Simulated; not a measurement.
Consider CoGe₂.

Input

```
crystal:
  lattice:
    - [0.0, 3.725191595, 3.725191595]
    - [3.725191595, 0.0, 3.725191595]
    - [3.725191595, 3.725191595, 0.0]
  atoms:
    - { symbol: Co, position: [0.5, 0.5, 0.5], spin: 1.79 }
    - { symbol: Co, position: [0.75, 0.75, 0.75], spin: 1.79 }
    - { symbol: Ge, position: [0.125, 0.125, 0.125] }
    - { symbol: Ge, position: [0.125, 0.125, 0.625] }
    - { symbol: Ge, position: [0.125, 0.625, 0.125] }
    - { symbol: Ge, position: [0.625, 0.125, 0.125] }
basis:
  ecutwfc: 420
kpoints:
  mp_grid: { grid: [10, 10, 10] }
  band_path:
    path:
      - [[0.0, 0.0, 0.0], [0.5, 0.0, 0.5], [0.625, 0.25, 0.625]]
      - [[0.375, 0.375, 0.75], [0.0, 0.0, 0.0], [0.5, 0.5, 0.5], [0.5, 0.25, 0.75], [0.5, 0.0, 0.5]]
    npoints: 14
hamiltonian:
  xc: pbe
scf:
  occupations: { method: gaussian, width: 0.1 }
  n_extra_bands: 15
output:
  forces: true
  stress: true
  eigenvalues: true
  populations: true
  dos: { projected: true, de: 0.02, nscf_kmesh: { grid: [12, 12, 12] } }
  bader: true
  write_density: true
  write_potential: true
  elf: true
  volumetric_format: npy
magnetization:
  spin_polarized: true
checkpoint:
  read: start.run
  write: ck
  compress: false
  write_wavefunctions: false
  write_every: 100000
```

Launched as:

```sh
dft run input.yaml --threads 1 --pin off --max-ram 2560MiB --backend cpu --events-out ev --progress --plain --runs-dir out
```

Below, planes, directions and counts refer to the conventional cell (a = 7.45 Å, b = 7.45 Å, c = 7.45 Å, α = 90.00°, β = 90.00°, γ = 90.00°).

Space group Fd-3m; a structure generated by program, which may or may not match a known phase; spin-polarised.

Theory: DFT PBE, scalar-relativistic, plane waves, PAW.

**Predict the valence pseudo-density, electron localisation function and spin density between the atoms.**

Ge–Ge (2.63 Å): ρ is about 0.33 e/Å³ halfway; the ELF is about 0.45 at the midpoint.
Co–Ge (3.09 Å): ρ is about 0.15 e/Å³ halfway; the ELF is about 0.25 at the midpoint: no localised pair shows between them.
The spin density sits on Co: +1.6 μB (×8) in one cell of 24 atoms: parallel moments (a ferromagnetic arrangement) in this solution. The cell of the calculation (6 atoms) carries 3.0 μB of net spin moment.
Bader's partition of the density gives Co +0.15 and Ge −0.07 e.

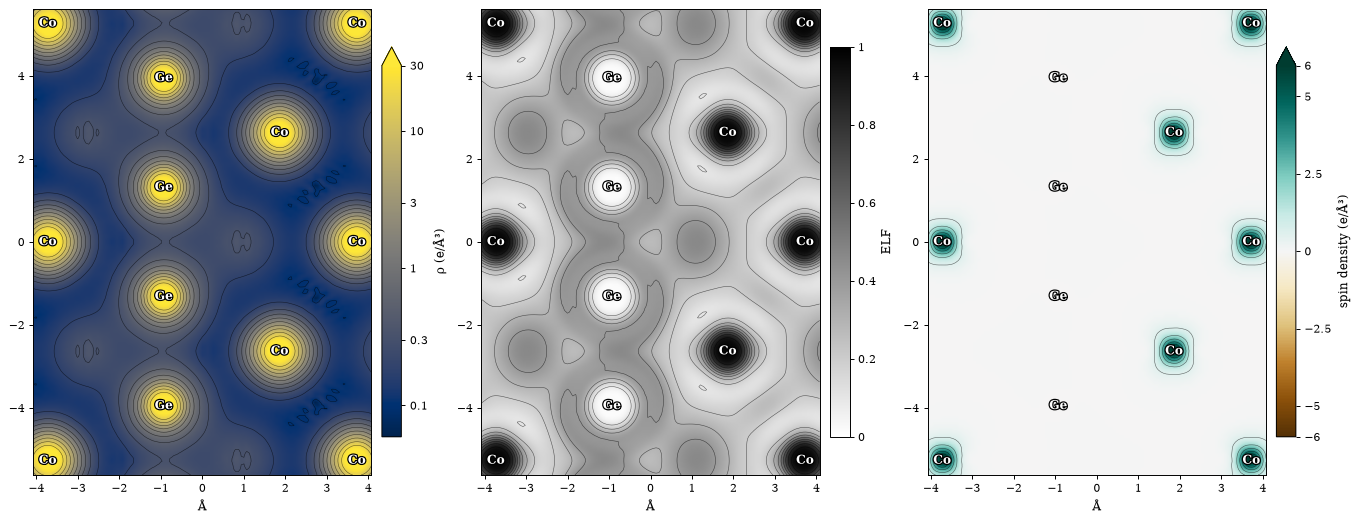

Computed valence pseudo-density, electron localisation function and spin density on the (101) plane of the conventional cell, in this order. 

Core electrons are frozen (PAW), and the valence fields are smoothed inside the atomic spheres.

The run behind this (6 atoms in its input, 3 SCF iterations) took 1.8 min of wall time on one thread of Intel Xeon at 2.7 GHz, with a peak memory of 0.74 GiB. The host was shared, so the time is rough. The program was a development build.
